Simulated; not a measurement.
**Lattice dynamics of (ZnSe)1(MgS)3 [0001] superlattice, started as wurtzite**

How does (ZnSe)1(MgS)3 [0001] superlattice, started as wurtzite vibrate, and is this structure a minimum?

Program: an electronic-structure code. Level of theory: DFT LDA, scalar-relativistic, plane waves, PAW. Results are calculated unless marked as measured.

The structure was built from a prototype and need not be the compound's stable phase.

## Step 1: The structure

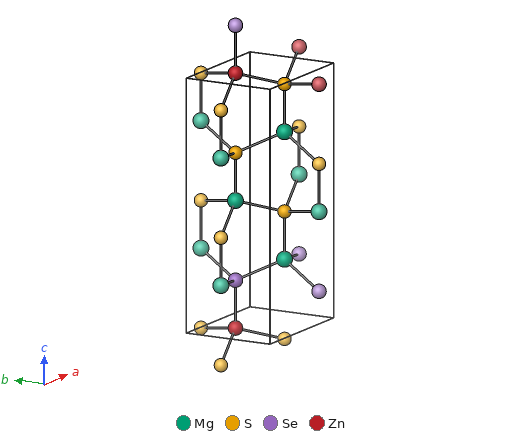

The starting structure, seen from a free direction (magnesium teal, sulfur orange, selenium purple, zinc red). Some periodic images of atoms are drawn too.

## Step 2: Rough relaxation

The start is far from rest, so a relaxation with loose tolerances brings it close first.

Input file input.yaml:

```yaml
crystal:
  lattice:
    - [3.9775, 0.0, 0.0]
    - [-1.98875, 3.44462, 0.0]
    - [0.0, 0.0, 12.935]
  atoms:
    - { symbol: Mg, position: [0.666667, 0.333333, 0.25] }
    - { symbol: Mg, position: [0.333333, 0.666667, 0.5] }
    - { symbol: Mg, position: [0.666667, 0.333333, 0.75] }
    - { symbol: S, position: [0.666667, 0.333333, 0.4375] }
    - { symbol: S, position: [0.333333, 0.666667, 0.6875] }
    - { symbol: S, position: [0.666667, 0.333333, 0.9375] }
    - { symbol: Se, position: [0.333333, 0.666667, 0.1875] }
    - { symbol: Zn, position: [0.333333, 0.666667, 0.0] }
kpoints:
  mp_grid: { grid: [6, 6, 2] }
hamiltonian:
  xc: lda
scf:
  occupations: { method: gaussian, width: 0.1 }
output:
  forces: true
  stress: true
  eigenvalues: true
relax:
  adjacent_minimum: "off"
  f_tol: 0.05
  max_steps: 80
  cell: { stress_tol: 0.5 }
```

Started as:

```console
> dft run input.yaml --threads 4 --pin off --max-ram 14336MiB --backend cpu --events-out ev --progress --plain --runs-dir out
```

Numbers of over 12 decimals in the logs are rounded to 6 here.

What it wrote:

```text
[...]
atoms:
    - { symbol: Mg, position: [0.666667, 0.333333, 0.253588] }
    - { symbol: Mg, position: [0.333333, 0.666667, 0.502880] }
    - { symbol: Mg, position: [0.666667, 0.333333, 0.751973] }
    - { symbol: S, position: [0.666667, 0.333333, 0.441143] }
    - { symbol: S, position: [0.333333, 0.666667, 0.690321] }
    - { symbol: S, position: [0.666667, 0.333333, 0.940386] }
    - { symbol: Se, position: [0.333333, 0.666667, 0.178309] }
    - { symbol: Zn, position: [0.333333, 0.666667, -0.00860049] }
[key lines of the parts left out:]
SCF converged after 4 iterations
Free energy (F): -16952.603497 eV
Fermi energy:    5.706843 eV
P = ⅓ Tr σ = 0.0182 GPa (0.182 kbar)
```

It took 14 s on 4 threads of Arm Neoverse V1, shared host; peak memory 0.53 GiB.

The steps of the relaxation:

```
step  energy less that of the first step (eV)  largest force component (eV/Å)  pressure (GPa)  volume (Å³)
   1                                   0.0000                          0.7355           -0.73       177.22
   2                                  -0.0960                          0.1542           -0.41       175.69
   3                                  -0.1032                          0.0628           -0.03       174.43
   4                                  -0.1036                          0.0146            0.02       174.29
  5*                                  -0.1033                          0.0147            0.02       174.29
```

Relaxation steps marked * repeat the geometry before them on a plane-wave basis chosen anew for their cell, so energy and pressure can jump there.

Forces are held to the 6 operations that the run works with; a distortion that breaks them can't arise in this run.

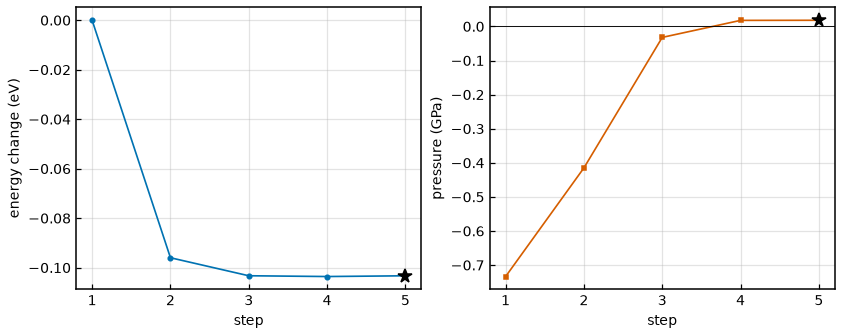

Energy and pressure along the relaxation. Stars mark steps on a basis chosen anew.

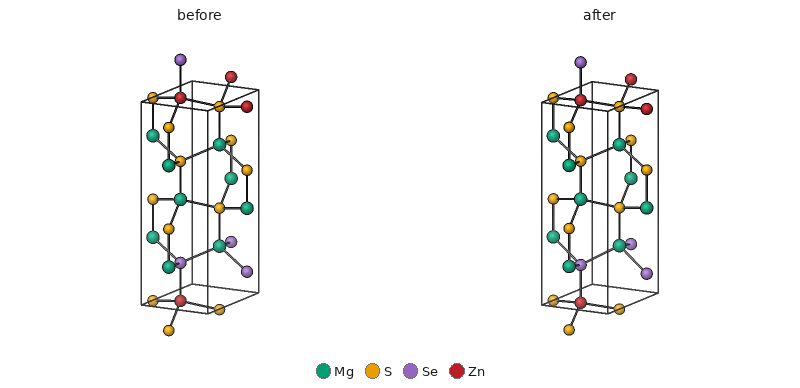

The structure before and after the relaxation, drawn at the same scale.

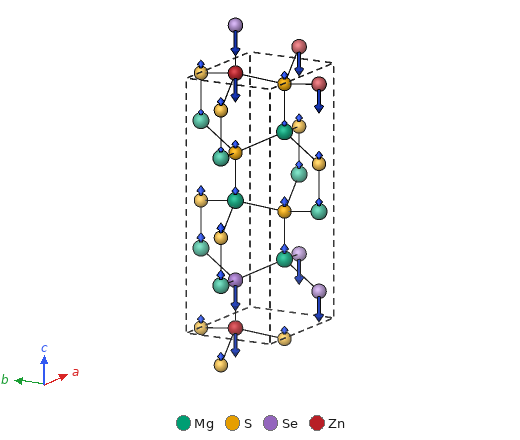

Displacements in the relaxation, exaggerated, measured against the changing cell; the longest in the cell stands for 0.12 Å. Some periodic images of atoms are drawn too.

```
conventional cell, symmetrised  before   after  change
                         a (Å)   3.978   3.949  -0.7 %
                         b (Å)   3.978   3.949  -0.7 %
                         c (Å)  12.935  12.906  -0.2 %
              volume (Å³/atom)   22.15   21.79  -1.7 %
```

The atoms that moved most (Å, as changes of fractional coordinates times the final cell):

| atom | dx | dy | dz | length |
| --- | --- | --- | --- | --- |
| Se7 | 0.000 | 0.000 | -0.119 | 0.119 |
| Zn8 | 0.000 | 0.000 | -0.111 | 0.111 |
| S4 | 0.000 | 0.000 | 0.047 | 0.047 |
| Mg1 | 0.000 | 0.000 | 0.046 | 0.046 |
| S6 | 0.000 | 0.000 | 0.037 | 0.037 |
| Mg2 | 0.000 | 0.000 | 0.037 | 0.037 |
| S5 | 0.000 | 0.000 | 0.036 | 0.036 |
| Mg3 | 0.000 | 0.000 | 0.025 | 0.025 |

Numbers from this step:

| Quantity | Value |
| --- | --- |
| pressure | 0.01817 GPa |
| gap on the k-mesh | 2.059 eV |
| volume per atom | 21.79 Å³ |
| direct gap on mesh | 2.059 eV |

In this step the volume went from 22.15 to 21.79 Å³/atom.

## Step 3: Bringing the structure to rest

Harmonic phonons are second derivatives at a point where the forces vanish, and they are wanted at zero stress, so atoms and cell are relaxed first.

Input file input.yaml:

```yaml
crystal:
  lattice:
    - [3.9488452865, 0.0, 0.0]
    - [-1.9744226433, 3.4198003337, 0.0]
    - [0.0, 0.0, 12.9061082464]
  atoms:
    - { symbol: Mg, position: [0.6666666667, 0.3333333333, 0.2535880943] }
    - { symbol: Mg, position: [0.3333333333, 0.6666666667, 0.5028804045] }
    - { symbol: Mg, position: [0.6666666667, 0.3333333333, 0.7519734565] }
    - { symbol: S, position: [0.6666666667, 0.3333333333, 0.4411425874] }
    - { symbol: S, position: [0.3333333333, 0.6666666667, 0.6903210044] }
    - { symbol: S, position: [0.6666666667, 0.3333333333, 0.9403862859] }
    - { symbol: Se, position: [0.3333333333, 0.6666666667, 0.1783086616] }
    - { symbol: Zn, position: [0.3333333333, 0.6666666667, -0.0086004947] }
kpoints:
  mp_grid: { grid: [9, 9, 2] }
hamiltonian:
  xc: lda
scf:
  occupations: { method: gaussian, width: 0.02 }
output:
  forces: true
  stress: true
  eigenvalues: true
  write_density: true
  write_potential: true
  elf: true
  volumetric_format: npy
relax:
  adjacent_minimum: "off"
  f_tol: 0.005
  max_steps: 80
  cell: { stress_tol: 0.05 }
```

What it wrote:

```text
[...]
Crystal: 8 atoms, lattice volume = 174.287 Å³
Basis set: ecut = 420 eV, 3439 PW (Γ)
Bands: 46, of which v1, the nominal top of the filled ones, is band 38 counted from 1 (37 counted from 0)
Symmetry: 6 space group operations
[...]
k-points: 24 of 162 (time reversal used)
[...]
SCF iter   1: F=—  HF=-16952.631391 eV  |F-HF|=—  |Δ(HF+E_count)|=         —  Δρ=6.30e-3  dr2=5.76e-2  ethr=1.77e-3  ⟨swp⟩=8.2  Hψ=4583  notcnv=0  defer=2
[...]
SCF iter   7: F=-16952.606867 eV  HF=-16952.606867 eV  |F-HF|=7.02e-10  |Δ(HF+E_count)|=   3.75e-7  Δρ=5.04e-6  dr2=9.03e-8  ethr=1.32e-10  ⟨swp⟩=12.6  Hψ=8140  notcnv=0
SCF 1 converged in 7 iterations: F = -16952.606867 eV  dr2 = 9.03e-8
[...]
relax step   1: F+E_penalty+E_count = -16952.60686680 eV  Δ(F+E_penalty+E_count) = +0.000e0 eV  max|allowed force component| = 1.388e-2 eV/Å  Δτ_max = 0.0000 Å  P = +0.013 GPa  Ω = 174.287 Å³  (7 SCF iters, dr2 threshold 1.00e-7 eV, accepted)
Crystal: 8 atoms, lattice volume = 174.313 Å³
[...]
SCF iter   5: F=-16952.606885 eV  HF=-16952.606885 eV  |F-HF|=7.68e-10  |Δ(HF+E_count)|=   3.86e-9  Δρ=9.33e-7  dr2=2.17e-9  ethr=1.58e-11  ⟨swp⟩=7.0  Hψ=5961  notcnv=0
SCF 2 converged in 5 iterations: F = -16952.606885 eV  dr2 = 2.17e-9
relax step   2: F+E_penalty+E_count = -16952.60688520 eV  Δ(F+E_penalty+E_count) = -1.840e-5 eV  max|allowed force component| = 5.559e-3 eV/Å  Δτ_max = 0.0005 Å  P = +0.003 GPa  Ω = 174.313 Å³  energy of the carried Pulay correction = -2.860e-6 eV  (5 SCF iters, dr2 threshold 1.20e-8 eV, accepted)
Crystal: 8 atoms, lattice volume = 174.324 Å³
[...]
SCF iter   5: F=-16952.606888 eV  HF=-16952.606888 eV  |F-HF|=6.00e-10  |Δ(HF+E_count)|=   3.35e-9  Δρ=5.72e-7  dr2=7.47e-10  ethr=2.54e-12  ⟨swp⟩=5.6  Hψ=5980  notcnv=0
SCF 3 converged in 5 iterations: F = -16952.606888 eV  dr2 = 7.47e-10
relax step   3: F+E_penalty+E_count = -16952.60688768 eV  Δ(F+E_penalty+E_count) = -2.484e-6 eV  max|allowed force component| = 1.309e-3 eV/Å  Δτ_max = 0.0003 Å  P = -0.002 GPa  Ω = 174.324 Å³  energy of the carried Pulay correction = -4.018e-6 eV  (5 SCF iters, dr2 threshold 1.93e-9 eV, accepted)
[...]
SCF iter   1: F=—  HF=-16952.606891 eV  |F-HF|=—  |Δ(HF+E_count)|=         —  Δρ=1.06e-6  dr2=1.50e-9  ethr=8.33e-8  ⟨swp⟩=3.1  Hψ=7543  notcnv=0
eigensolver tolerance schedule: the retry pair's looser diagonalisation over-reported the residual by 42139.57 of it (diagonalisation noise at an unbounded share of the residual, at the tolerance the schedule requests for it); recorded, not acted on — ethr = c·dr2/N_el stays at c = 1.0e-1
SCF iter   2: F=—  HF=-16952.606891 eV  |F-HF|=—  |Δ(HF+E_count)|=   2.11e-7  Δρ=6.74e-7  dr2=6.56e-10  ethr=1.98e-12  ⟨swp⟩=3.2  Hψ=2869  notcnv=0
[...]
SCF iter   4: F=-16952.606891 eV  HF=-16952.606891 eV  |F-HF|=1.82e-11  |Δ(HF+E_count)|=  2.91e-11  Δρ=1.09e-7  dr2=3.54e-11  ethr=1.00e-12  ⟨swp⟩=5.0  Hψ=5372  notcnv=0
SCF 4 converged in 4 iterations: F = -16952.606891 eV  dr2 = 3.54e-11
relax step   4: F+E_penalty+E_count = -16952.60689128 eV  Δ(F+E_penalty+E_count) = -3.593e-6 eV  max|allowed force component| = 1.303e-3 eV/Å  Δτ_max = 0.0000 Å  P = -0.002 GPa  Ω = 174.324 Å³  stress off target by 2.18e-3 GPa  SCF on the basis re-selected at this cell (its energy is not comparable with the rows above)  (4 SCF iters)
basis re-selected at this cell: Δ(F+E_penalty+E_count) = -3.593e-6 eV, ΔP = +0.000 GPa vs the last step (what re-selecting the basis moved, of the pressure what is left beyond the Pulay correction that the steps carried, after the strain that the cell walked since its last selection, with what the two solves' SCF thresholds leave and, on support functions, any second-order correction that the steps lacked; it is no m [...]
SCF converged after 4 iterations
Free energy (F): -16952.606891 eV
[...]
Internal energy: -16952.606891 eV  (E = F + TS)
E sigma→0 (E₀):  -16952.606891 eV
Fermi energy:    5.701318 eV
[...]
--- Forces (eV/Å), atoms counted from 1 ---
  atom   1  Mg     0.00000000    -0.00000000    -0.00009406
  atom   2  Mg    -0.00000000     0.00000000    -0.00033998
  atom   3  Mg     0.00000000    -0.00000000    -0.00028620
  atom   4  S      0.00000000    -0.00000000     0.00027259
  atom   5  S      0.00000000     0.00000000     0.00027554
  atom   6  S      0.00000000    -0.00000000     0.00078431
  atom   7  Se    -0.00000000     0.00000000     0.00068833
  atom   8  Zn    -0.00000000     0.00000000    -0.00130291
  max |Σ_I F_I| component: 2.38e-6 eV/Å
--- Stress (GPa, compression-positive) ---
       -0.002179       0.000000      -0.000000
        0.000000      -0.002179      -0.000000
       -0.000000      -0.000000      -0.000592
  P = ⅓ Tr σ = -0.0017 GPa (-0.017 kbar)
--- Band table (eV; the first three rows and the last of 24) ---
  k-point 0: bands = [... 34 lower, 4.0027, 4.2380, 4.6734, 4.6734, 6.7291, 8.0449, 8.7426, 9.2069, ... 4 higher]
  k-point 1: bands = [... 34 lower, 4.0120, 4.0120, 4.6717, 4.6717, 7.0705, 8.0540, 8.5894, 9.0261, ... 4 higher]
  k-point 2: bands = [... 34 lower, 3.8618, 4.0894, 4.2444, 4.5917, 7.3544, 8.5164, 9.1577, 9.6608, ... 4 higher]
  k-point 23: bands = [... 34 lower, 2.8678, 2.9756, 3.1698, 3.3266, 8.9546, 9.2183, 9.4654, 10.2022, ... 4 higher]
--- Relaxed structure (3 steps of the walk, 3 accepted, 1 SCFs on fresh bases) ---
[...]
cell:  # Å, volume = 174.3236 Å³
    - [3.948242, 2.886320417887137e-11, 0]
    - [-1.974121, 3.419278, 0]
    - [-1.4908613237095912e-19, 0, 12.912731]
  atoms:
    - { symbol: Mg, position: [0.666667, 0.333333, 0.253612] }
    - { symbol: Mg, position: [0.333333, 0.666667, 0.502897] }
    - { symbol: Mg, position: [0.666667, 0.333333, 0.751979] }
    - { symbol: S, position: [0.666667, 0.333333, 0.441139] }
    - { symbol: S, position: [0.333333, 0.666667, 0.690305] }
    - { symbol: S, position: [0.666667, 0.333333, 0.940362] }
    - { symbol: Se, position: [0.333333, 0.666667, 0.178345] }
    - { symbol: Zn, position: [0.333333, 0.666667, -0.0086395] }
```

Run time: 22 s. Hardware: 4 threads; peak memory 0.57 GiB.

Little changed from the start: no atom moved by 0.005 Å and no cell edge by 0.1 %.

Numbers from this step:

* pressure: -0.001650 GPa
* gap on the k-mesh: 2.056 eV
* direct gap on mesh: 2.056 eV

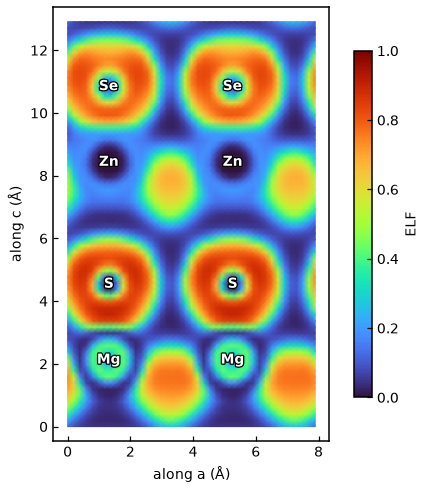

ELF in the ac plane at fractional y = 0.667, with atoms of Mg and S and Se and Zn within 0.2 Å of it. It is the smooth field of the valence electrons, not physical close to the nuclei. The map starts off the cell's origin, so that atoms lie inside it.

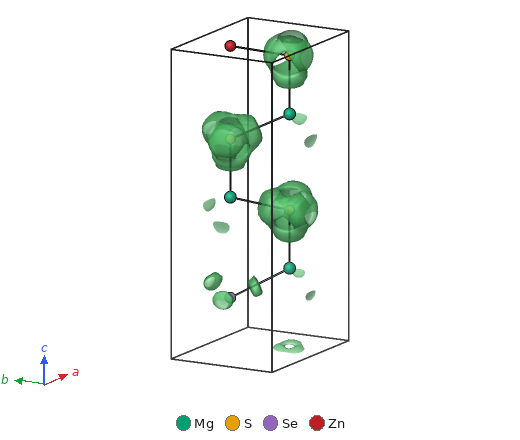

Surface of ELF = 0.84.

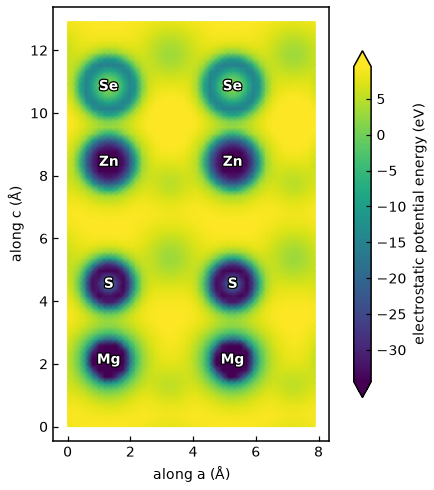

Electrostatic potential energy in the ac plane at fractional y = 0.667, with atoms of Mg and S and Se and Zn within 0.2 Å of it. With pseudopotentials it is smooth inside the atoms' cores, unlike the true potential. The map starts off the cell's origin, so that atoms lie inside it.

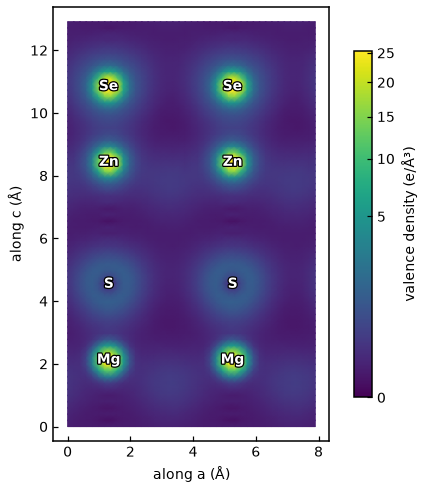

Valence density in the ac plane at fractional y = 0.667, with atoms of Mg and S and Se and Zn within 0.2 Å of it. It is the smooth field of the valence electrons, not physical close to the nuclei. The map starts off the cell's origin, so that atoms lie inside it. The colour scale is stretched toward low values.

In this step the volume went from 21.79 to 21.79 Å³/atom.

## Step 4: Tight relaxation

Phonons need a cell at rest on their own settings, so the relaxation is repeated with tight tolerances on forces and stress on the k mesh and occupations of the first response run.

Input file input.yaml:

```yaml
crystal:
  lattice:
    - [3.9482420765, 0.0, 0.0]
    - [-1.9741210383, 3.4192779385, 0.0]
    - [0.0, 0.0, 12.9127314962]
  atoms:
    - { symbol: Mg, position: [0.6666666667, 0.3333333333, 0.2536120414] }
    - { symbol: Mg, position: [0.3333333333, 0.6666666667, 0.5028970336] }
    - { symbol: Mg, position: [0.6666666667, 0.3333333333, 0.7519791206] }
    - { symbol: S, position: [0.6666666667, 0.3333333333, 0.4411389265] }
    - { symbol: S, position: [0.3333333333, 0.6666666667, 0.6903052578] }
    - { symbol: S, position: [0.6666666667, 0.3333333333, 0.9403623428] }
    - { symbol: Se, position: [0.3333333333, 0.6666666667, 0.1783447803] }
    - { symbol: Zn, position: [0.3333333333, 0.6666666667, -0.0086395031] }
kpoints:
  mp_grid: { grid: [9, 9, 2] }
hamiltonian:
  xc: lda
scf:
  occupations: { method: fixed }
output:
  forces: true
  stress: true
  eigenvalues: true
relax:
  adjacent_minimum: "off"
  f_tol: 0.001
  max_steps: 60
  cell: { stress_tol: 0.01 }
```

What it wrote:

```text
[...]
Crystal: 8 atoms, lattice volume = 174.324 Å³
Basis set: ecut = 420 eV, 3439 PW (Γ)
Bands: 46, of which v1, the nominal top of the filled ones, is band 38 counted from 1 (37 counted from 0)
Symmetry: 6 space group operations
[...]
k-points: 24 of 162 (time reversal used)
[...]
atoms:
    - { symbol: Mg, position: [0.666667, 0.333333, 0.253611] }
    - { symbol: Mg, position: [0.333333, 0.666667, 0.502895] }
    - { symbol: Mg, position: [0.666667, 0.333333, 0.751979] }
    - { symbol: S, position: [0.666667, 0.333333, 0.441142] }
    - { symbol: S, position: [0.333333, 0.666667, 0.690308] }
    - { symbol: S, position: [0.666667, 0.333333, 0.940367] }
    - { symbol: Se, position: [0.333333, 0.666667, 0.178346] }
    - { symbol: Zn, position: [0.333333, 0.666667, -0.00864747] }
[key lines of the parts left out:]
SCF converged after 5 iterations
Free energy (F): -16952.606892 eV
Fermi energy:    4.673589 eV
P = ⅓ Tr σ = -0.0006 GPa (-0.006 kbar)
```

Elapsed: 17 s, on 4 threads; peak memory 0.56 GiB; 63 s of CPU time.

Little changed from the start: no atom moved by 0.005 Å and no cell edge by 0.1 %.

This step gave:

| Item | Value |
| --- | --- |
| pressure | -5.74e-4 GPa |

The largest force component left is 0.64 meV/Å and the pressure is -0.001 GPa, within the tolerances set. The cell now holds 21.79 Å³/atom.

[end of part 1 of 3]

[Logs are printed without paths, hosts, clocks, repeated set-up lines and the standing remarks that a program may print on its own settings, such as how far it seeks lower states.]

[Hosts, paths, dates, database ids (printed as entryN), source tags and the programs' standing remarks are cut or masked in the printed files.]
